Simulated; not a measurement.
Run report: CdTe, band-structure calculation (part 1 of 2)

- system: CdTe (P6₃mc, 4 atoms in the cell)
- method: DFT, r2SCAN with spin-orbit coupling, plane waves, PAW

The structure was built on a prototype by a generator. The geometry comes from this level: r2SCAN (a point of a series of strains). It belongs to a series of runs on one base structure; here: hydrostatic strain -4.0%.

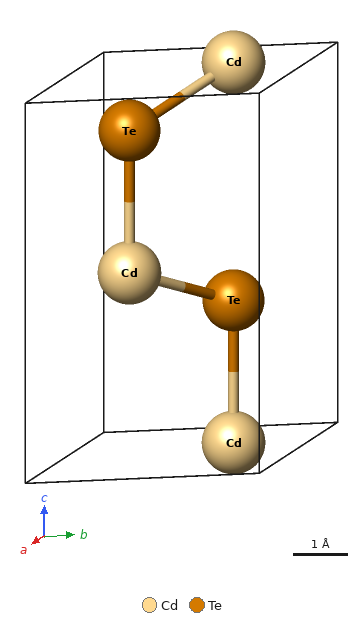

Fig. 1: The structure (ball-and-stick view of the cell of the calculation, seen slightly off an axis). An atom can appear more than once, as a periodic image.

Key numbers:

- outcome: converged
- space group (tolerance 0.01 Å): P6₃mc (186)
- electrons treated: 72
- free energy: −30489.0284 eV
- Fermi energy: 9.464 eV
- gap on the k-point mesh: 1.36 eV
- net moment of the cell: 0.00 μB
- integrated absolute moment: 0.00 μB
- pressure: 6.43 GPa
- largest force (length of the vector): under 0.001 eV/Å
- hardware: 1 × NVIDIA H100 80GB HBM3, 2 threads of AMD EPYC (Zen 3), 1656 GiB of memory available, shared host
- wall time: 15 s (CPU time 14 s)
- peak memory: 1.6 GiB

Remarks:

The cell is under a pressure of 6.4 GPa at this level, so it is not at its volume of zero pressure.

The input:
```yaml
crystal:
  lattice:
    - [4.448744053, 0.0, 0.0]
    - [-2.2243720265, 3.8527253648, 0.0]
    - [0.0, 0.0, 7.2924615714]
  atoms:
    - { symbol: Cd, position: [0.3333333333, 0.6666666667, 0.0005003576] }
    - { symbol: Cd, position: [0.6666666667, 0.3333333333, 0.5005003576] }
    - { symbol: Te, position: [0.3333333333, 0.6666666667, 0.3744996424] }
    - { symbol: Te, position: [0.6666666667, 0.3333333333, 0.8744996424] }
kpoints:
  mp_grid: { grid: [6, 6, 4] }
  band_path:
    path:
      - [0.0, 0.0, 0.0]
      - [0.5, 0.0, 0.0]
      - [0.3333333333, 0.3333333333, 0.0]
      - [0.0, 0.0, 0.5]
      - [0.5, 0.0, 0.5]
      - [0.3333333333, 0.3333333333, 0.5]
    npoints: 1
hamiltonian:
  xc: r2scan
scf:
  occupations: { method: fermi_dirac, width: 0.02 }
  n_extra_bands: 10
magnetization:
  noncollinear: true
  spin_orbit: true
output:
  forces: true
  stress: true
  eigenvalues: true
  write_density: true
  write_potential: true
  elf: true
  volumetric_format: npy
```

Output:
```
scf.n_extra_bands = 10 over 72 filled bands (N_el = 72.0): the run solves 82 bands
Engine: dft, x86_64-unknown-linux-gnu
Pseudopotentials: kind: paw_fr
Pseudopotential: Cd, paw_fr, valence charge 20, recommended cutoff 500 eV (meta_gga), Cd.paw#standard-fr
Pseudopotential: Te, paw_fr, valence charge 16, recommended cutoff 500 eV (meta_gga), Te.paw#standard-fr
Functional definition: r2SCAN
  parameter k0 = 0.174
  parameter k1 = 0.065
  parameter a1 = 4.9479
  exchange = r2scan_x(k0 = k0, k1 = k1, a1 = a1)
  correlation = r2scan_c
non-collinear run that drives no moment, with spin-orbit: no starting moment large enough to seed its density (crystal.atoms[].spin), no starting occupations that ask for one, no magnetisation constraint and no magnetic field, so the semilocal B_xc is pinned to zero
Crystal: 4 atoms, lattice volume = 124.991 Å³
Basis set: ecut = 500 eV, 3189 PW (Γ), exchange–correlation on 144×144×216 points (64 copies of the dense FFT grid, shifted against one another)
Bands: 82, of which v1, the nominal top of the filled ones, is band 72 counted from 1 (71 counted from 0)
Symmetry: 12 space group operations + 12 with time reversal
Magnetic group: BNS 186.204 (UNI 1434), of the structure as read, at distance tolerance 5.0e-5 Å
k-points: 21 of 144 (time reversal used)
Projection manifold: j_resolved (fully-relativistic pseudo-atomic orbitals)
Non-local potential: Cd, projectors of the file, l = 0: 3, l = 1: 4, l = 2: 4, l = 3: 2
Non-local potential: Te, projectors of the file, l = 0: 2, l = 1: 4, l = 2: 4, l = 3: 4
PAW form: soft (Blöchl's): semilocal exchange-correlation on the pseudo side does not see the compensation charge
PAW frozen core: Cd, regenerated for the run's functional (the file was generated under x = pbe(κ = 0.804, μ = 0.2195149727645171), c = pbe(β = 0.06672455060314922))
PAW frozen core: Te, regenerated for the run's functional (the file was generated under x = pbe(κ = 0.804, μ = 0.2195149727645171), c = pbe(β = 0.06672455060314922))
PAW one-centre angular grid: Cd, 590 points (default); XC on 224 Gauss nodes
PAW one-centre angular grid: Te, 590 points (default); XC on 224 Gauss nodes
Initial density: superposition of atomic densities (chi_scale 0.1, normalization cell, long waves kept (reshape's long-wave potential 0.00 eV rms))
Initial wavefunctions: pseudopotential atomic-orbital guess
Functional: x = r2scan, c = r2scan; τ floored in thin density (d = 2e-4 eV/Å³)
iter 1 solved again at ethr=6.98e-4 eV; its pass at ethr=3.10e-3 eV (dr2=5.03e-1 eV) is discarded
SCF iter   1: F=—  HF=-30488.935485 eV  |F-HF|=—  |Δ(HF+E_count)|=         —  Δρ=2.44e-2  dr2=5.02e-1  dr2_τ=3.88e-3  dr2_m=0.00e0 (ungated)  ethr=6.98e-4  |M|=0.00e0 ∫|m|=0.00e0 μB  |m|>n=0.0e0 m-floor=0.0e0 τ_xc=0.0e0  β_m=0.30  ⟨swp⟩=1.6  Hψ=11009  notcnv=0
preconditioner: auto → Resta (q_TF=auto, 2.489 Å⁻¹)  ε∞=4.0  [insulator: Δε(μ)=1.183 eV  Ē_g=11.566 eV  σ=0.020 eV  W_gap=1.00  n_scr=34 (ndim 8)  ℏωp=19.9 eV  f_vac=0.120  D(μ)=0.00/eV (n_scr^D=0)  ε∞_Penn≈4.0]
spin=Noncollinear: Resta preconditioning applied to the charge; magnetization (m_x, m_y, m_z) channels mix plain (no charge-response kernel on spin).
SCF iter   2: F=—  HF=-30488.980603 eV  |F-HF|=—  |Δ(HF+E_count)|=   4.51e-2  Δρ=1.70e-2  dr2=2.46e-1  dr2_τ=3.78e-3  dr2_m=0.00e0 (ungated)  ethr=6.97e-4  |M|=0.00e0 ∫|m|=0.00e0 μB  |m|>n=0.0e0 m-floor=0.0e0 τ_xc=0.0e0  β_m=0.60  ⟨swp⟩=2.0  Hψ=1932  notcnv=0
SCF iter   3: F=—  HF=-30489.022866 eV  |F-HF|=—  |Δ(HF+E_count)|=   4.23e-2  Δρ=3.70e-3  dr2=1.72e-2  dr2_τ=1.18e-4  dr2_m=0.00e0 (ungated)  ethr=3.42e-4  |M|=0.00e0 ∫|m|=0.00e0 μB  |m|>n=0.0e0 m-floor=0.0e0 τ_xc=0.0e0  β_m=0.77  ⟨swp⟩=3.7  Hψ=3882  notcnv=0  defer=66
SCF iter   4: F=—  HF=-30489.027232 eV  |F-HF|=—  |Δ(HF+E_count)|=   4.37e-3  Δρ=6.34e-4  dr2=6.13e-4  dr2_τ=4.39e-6  dr2_m=0.00e0 (ungated)  ethr=2.39e-5  |M|=0.00e0 ∫|m|=0.00e0 μB  |m|>n=0.0e0 m-floor=0.0e0 τ_xc=0.0e0  β_m=0.87  ⟨swp⟩=2.3  Hψ=2596  notcnv=0  defer=78
SCF iter   5: F=—  HF=-30489.028263 eV  |F-HF|=—  |Δ(HF+E_count)|=   1.03e-3  Δρ=2.29e-4  dr2=9.80e-5  dr2_τ=6.83e-7  dr2_m=0.00e0 (ungated)  ethr=8.51e-7  |M|=0.00e0 ∫|m|=0.00e0 μB  |m|>n=0.0e0 m-floor=0.0e0 τ_xc=0.0e0  β_m=0.94  ⟨swp⟩=2.0  Hψ=2822  notcnv=0  defer=78
SCF iter   6: F=—  HF=-30489.028364 eV  |F-HF|=—  |Δ(HF+E_count)|=   1.00e-4  Δρ=1.01e-4  dr2=9.58e-6  dr2_τ=1.06e-7  dr2_m=0.00e0 (ungated)  ethr=1.36e-7  |M|=0.00e0 ∫|m|=0.00e0 μB  |m|>n=0.0e0 m-floor=0.0e0 τ_xc=0.0e0  β_m=0.94  ⟨swp⟩=2.0  Hψ=2820  notcnv=0  defer=78
SCF iter   7: F=—  HF=-30489.028366 eV  |F-HF|=—  |Δ(HF+E_count)|=   1.99e-6  Δρ=1.85e-5  dr2=5.15e-7  dr2_τ=4.49e-9  dr2_m=0.00e0 (ungated)  ethr=1.33e-8  |M|=0.00e0 ∫|m|=0.00e0 μB  |m|>n=0.0e0 m-floor=0.0e0 τ_xc=0.0e0  β_m=0.97  ⟨swp⟩=2.0  Hψ=3072  notcnv=0  defer=78
SCF iter   8: F=-30489.028366 eV  HF=-30489.028366 eV  |F-HF|=1.99e-8  |Δ(HF+E_count)|=   5.39e-7  Δρ=3.55e-6  dr2=2.12e-8  dr2_τ=2.83e-10  dr2_m=0.00e0 (ungated)  ethr=1.39e-10  |M|=0.00e0 ∫|m|=0.00e0 μB  |m|>n=0.0e0 m-floor=0.0e0 τ_xc=0.0e0  ⟨swp⟩=17.2  Hψ=18798  notcnv=0
SCF 1 converged in 8 iterations: F = -30489.028366 eV  dr2 = 2.12e-8
  greatest PAW one-centre occupation: 1.001 electrons in one spin orbital (limit 2), on the Cd atom at site 0 (counted from 0), in its partial waves of l = 0
```

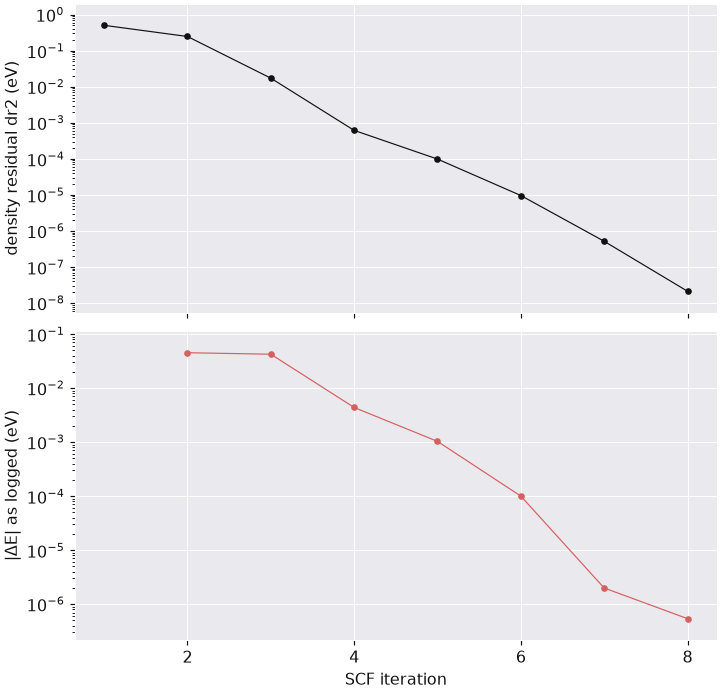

Fig. 2: Convergence of the self-consistent field: density residual dr2 and size of the energy change against the SCF iteration. The residual falls at every step.

```
NSCF: frozen V_eff on 6 k-points
SCF converged after 8 iterations
Magnetization: |M| = 0.0000 μB,  M = (+0.0000, +0.0000, +0.0000) μB
Absolute magnetization: 0.0000 μB (∫|m|)
  site 0: m = (+0.0000, +0.0000, +0.0000) μB, |m| = 0.0000 μB  (R = 1.13 Å)
  site 1: m = (+0.0000, +0.0000, +0.0000) μB, |m| = 0.0000 μB  (R = 1.13 Å)
  site 2: m = (+0.0000, +0.0000, +0.0000) μB, |m| = 0.0000 μB  (R = 1.13 Å)
  site 3: m = (+0.0000, +0.0000, +0.0000) μB, |m| = 0.0000 μB  (R = 1.13 Å)
Free energy (F): -30489.028366 eV
Harris-Foulkes:  -30489.028366 eV  (|F-HF|=1.99e-8)
Internal energy: -30489.028366 eV  (E = F + TS)
E sigma→0 (E₀):  -30489.028366 eV
Fermi energy:    9.464213 eV
--- Per-component energies (eV) ---
  E_band       = -1582.107228
  E_kinetic    = 1376.794236
  E_local      = -10488.317231  (includes V_loc(G=0)·N_el)
  E_nonlocal   = -554.386770
  E_hartree    = 5329.185455
  E_xc         = -570.097912
  E_vxc        = -719.636092  (∫ρ·V_xc dr)
  E_paw        = -17544.488576  (= ΣΔE_a)
  E_vpaw       = -1903.552739  (= ΣTr[D̂ρ^β])
  E_aug_tail   = -0.000065  (compensation charges beyond the density's cutoff)
  E_vtau       = 48.622120  (kinetic-family band-sum trace: ∫τ·v_τ [+ j·A + Jᵃ·Aᵃ] dr)
  E_ewald      = -8037.182018
  E_core_change = -0.535485  (= ΣΔE_core)
  E_smearing   = -0.000000  (= −TS)
  E_closure    = 0.000000  (closes the sum)
  Σ components = -30489.028366   (vs F -30489.028366, Δ=0.00e0)
--- Forces (eV/Å), atoms counted from 1 ---
  atom   1  Cd    -0.00000000    -0.00000000     0.00028044
  atom   2  Cd     0.00000000     0.00000000     0.00028044
  atom   3  Te    -0.00000000    -0.00000000    -0.00029129
  atom   4  Te     0.00000000     0.00000000    -0.00029129
  max |Σ_I F_I| component: 2.17e-5 eV/Å
--- Stress (GPa, compression-positive) ---
        6.348513       0.000000       0.000000
        0.000000       6.348513       0.000000
        0.000000       0.000000       6.593062
  P = ⅓ Tr σ = 6.4300 GPa (64.300 kbar)
--- Band table (eV; the first three rows and the last of 21) ---
  k-point 0: bands = ["-96.6510", "-96.6510", "-96.6510", "-96.6510", "-60.7924", "-60.7924", "-60.7924", "-60.7924", "-55.0662", "-55.0662", "-55.0660", "-55.0660", "-55.0657", "-55.0657", "-55.0657", "-55.0657", "-29.3303", "-29.3303", "-29.3301", "-29.3301", "-29.3271", "-29.3271", "-29.3269", "-29.3269", "-27.8720", "-27.8720", "-27.8719", "-27.8719", "-27.8624", "-27.8624", "-27.8617", "-27.8617", "-27.8611", "-27.8611", "-27.8610", "-27.8610", "-3.5727", "-3.5727", "-3.0799", "-3.0799", "-0.7257", "-0.7257", "-0.7173", "-0.7173", "-0.6820", "-0.6820", "-0.3891", "-0.3891", "-0.2005", "-0.2005", "-0.0574", "-0.0574", "0.0637", "0.0637", "0.0686", "0.0686", "0.1607", "0.1607", "0.5196", "0.5196", "3.4336", "3.4336", "7.2825", "7.2825", "7.8019", "7.8019", "7.8968", "7.8968", "8.7268", "8.7268", "8.7836", "8.7836", "10.1437", "10.1437", "10.6477", "10.6477", "13.2135", "13.2135", "13.5002", "13.5002", "13.7102", "13.7102"]
  k-point 1: bands = ["-96.6510", "-96.6510", "-96.6510", "-96.6510", "-60.7924", "-60.7924", "-60.7924", "-60.7924", "-55.0661", "-55.0661", "-55.0660", "-55.0660", "-55.0657", "-55.0657", "-55.0657", "-55.0657", "-29.3303", "-29.3303", "-29.3302", "-29.3302", "-29.3271", "-29.3271", "-29.3269", "-29.3269", "-27.8720", "-27.8720", "-27.8719", "-27.8719", "-27.8623", "-27.8623", "-27.8618", "-27.8618", "-27.8611", "-27.8611", "-27.8610", "-27.8610", "-3.4979", "-3.4979", "-3.1472", "-3.1472", "-0.7201", "-0.7201", "-0.6892", "-0.6892", "-0.6838", "-0.6838", "-0.4458", "-0.4458", "-0.1796", "-0.1796", "-0.0644", "-0.0644", "0.0731", "0.0731", "0.0825", "0.0825", "0.1475", "0.1475", "0.3221", "0.3221", "4.0661", "4.0661", "7.1119", "7.1119", "7.4051", "7.4051", "7.9291", "7.9291", "8.1429", "8.1429", "8.6197", "8.6197", "10.7902", "10.7902", "11.0286", "11.0286", "13.3174", "13.3174", "13.5396", "13.5396", "13.6122", "13.6122"]
  k-point 2: bands = ["-96.6510", "-96.6510", "-96.6510", "-96.6510", "-60.7924", "-60.7924", "-60.7924", "-60.7924", "-55.0661", "-55.0661", "-55.0661", "-55.0661", "-55.0657", "-55.0657", "-55.0657", "-55.0657", "-29.3302", "-29.3302", "-29.3302", "-29.3302", "-29.3270", "-29.3270", "-29.3270", "-29.3270", "-27.8720", "-27.8720", "-27.8720", "-27.8720", "-27.8621", "-27.8621", "-27.8621", "-27.8621", "-27.8610", "-27.8610", "-27.8610", "-27.8610", "-3.3189", "-3.3189", "-3.3189", "-3.3189", "-0.7055", "-0.7055", "-0.7055", "-0.7055", "-0.5782", "-0.5782", "-0.5782", "-0.5782", "-0.1163", "-0.1163", "-0.1163", "-0.1163", "0.1154", "0.1154", "0.1154", "0.1154", "0.1235", "0.1235", "0.1235", "0.1235", "5.4853", "5.4853", "5.4853", "5.4853", "7.7263", "7.7263", "7.7263", "7.7263", "8.2565", "8.2565", "8.2565", "8.2565", "11.1444", "11.1444", "11.1444", "11.1444", "13.7843", "13.7843", "13.7843", "13.7843", "13.9712", "13.9712"]
  k-point 20: bands = ["-96.6510", "-96.6510", "-96.6510", "-96.6510", "-60.7925", "-60.7925", "-60.7924", "-60.7924", "-55.0661", "-55.0661", "-55.0661", "-55.0661", "-55.0658", "-55.0658", "-55.0658", "-55.0658", "-29.3302", "-29.3302", "-29.3300", "-29.3300", "-29.3270", "-29.3270", "-29.3267", "-29.3267", "-27.8717", "-27.8717", "-27.8716", "-27.8716", "-27.8623", "-27.8623", "-27.8620", "-27.8620", "-27.8606", "-27.8606", "-27.8604", "-27.8604", "-2.9740", "-2.9740", "-2.9525", "-2.9525", "-0.6628", "-0.6628", "-0.5807", "-0.5807", "-0.5007", "-0.5007", "-0.3115", "-0.3115", "-0.0061", "-0.0061", "0.0477", "0.0477", "0.0875", "0.0875", "0.1549", "0.1549", "0.6077", "0.6077", "0.7528", "0.7528", "3.5997", "3.5997", "3.8052", "3.8052", "5.3848", "5.3848", "5.6756", "5.6756", "7.0376", "7.0376", "7.1749", "7.1749", "11.8466", "11.8466", "11.9291", "11.9291", "13.6840", "13.6840", "13.8316", "13.8316", "14.6541", "14.6541"]
```
